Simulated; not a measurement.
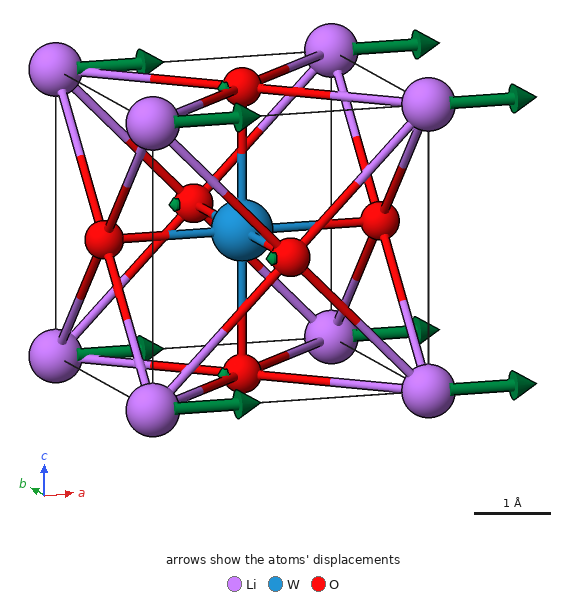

The lowest optical mode of a crystal of LiWO$_{3}$ (a generated structure), space group Pm-3m (No. 221), at the zone centre. The green arrows are the displacements of the atoms (eigenvector over the root of the mass), of arbitrary overall length and sign. A ball-and-stick model of the cell of the calculation, seen slightly off an axis.

All numbers below come from an electronic-structure code, DFT PBE, scalar-relativistic, plane waves, PAW. (plane-wave cutoff 420 eV; k-point mesh 10 × 10 × 10; occupations fermi dirac; smearing width 0.15 eV; no spin polarisation)

The frequencies depend somewhat on the k-mesh and the smearing.

Question: Is the structure stable against all modes at this point?

Answer: No. This is the T₁u mode (triply degenerate; one member of the set is drawn) at 190i cm⁻¹, the lowest optical level, infrared-active by symmetry. The W atoms hardly move; the Li sublattice moves against the O sublattice, along a; the kinetic energy is shared as Li 93 %, O 6 %, W 1 %. The crystal is a metal, so free carriers screen the infrared response. The frequency is imaginary, so the structure is unstable against this distortion. Freezing in the drawn pattern lowers the space group from Pm-3m to P4mm (No. 99).

Limits of the set-up: an odd number of electrons was run without spin polarisation, which fails if the electron would localise.

The PBE phonon run behind this took 2.2 min (wall time) on one thread (processor not recorded). The program was a development build.
